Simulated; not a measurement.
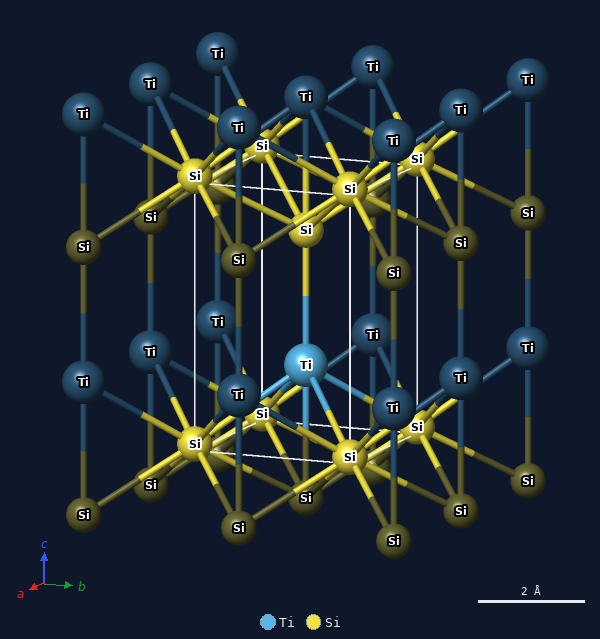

Ball-and-stick model, viewed slightly off an axis. Thin lines show the conventional unit cell, with boundary atoms drawn in all their periodic places. Periodic images bonded to atoms of the box are shown as well, in fainter colours. Cell: a = 3.20 Å, b = 3.20 Å, c = 5.17 Å, α = 90.00°, β = 90.00°, γ = 90.00°.

Provenance: a random cell made by a generator, so it need not be a real form of the compound. Earlier steps of the study, as a rule a relaxation of our own, may have changed the cell and positions, so they can lie some per cent off the listed ones. A calculation with the program used it as input.

### In words:

Its composition is TiSi₂. The lattice is primitive tetragonal and the space group P4mm (No. 99). One cell contains 1 Ti, 2 Si, 3 atoms in all. Coordination numbers from the bonds drawn: Ti 6 and Si 6 to 8 (mean 7.0). Some metal-metal contacts may not be counted.

Run with DFT PBE, scalar-relativistic, plane waves, PAW and these settings: an energy cutoff of 420 eV, Brillouin-zone sampling on a 14×14×10 mesh, Gaussian smearing of 0.1 eV, no spin polarisation.

### Is the electronic structure metallic or gapped?

No gap: in this calculation bands cross the Fermi level.

### State the Bader charges by element.

Ti +1.07 e; Si -0.69 to -0.38 e.

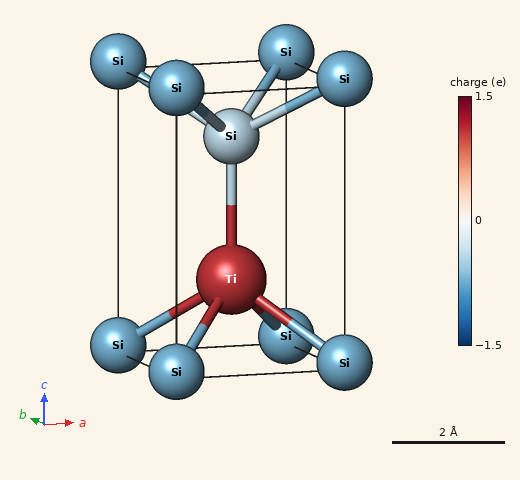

The atoms coloured by those charges. The run's cell of 3 atoms is drawn.

### Has the structure come to rest?

Yes. All forces vanish to within 0.01 eV/Å. The pressure is 0.0 GPa, close to zero.

Run time: a run of the PBE single point behind this (3 atoms in its input) needed 63 s (wall time) on one thread of Arm Neoverse V2, with a peak memory of 0.47 GiB. The command was `dft run input.yaml --threads 1 --pin off --max-ram 2560MiB --backend cpu --events-out ev --progress --plain --runs-dir out`. The host was shared, so the time is rough. The program was a development build.
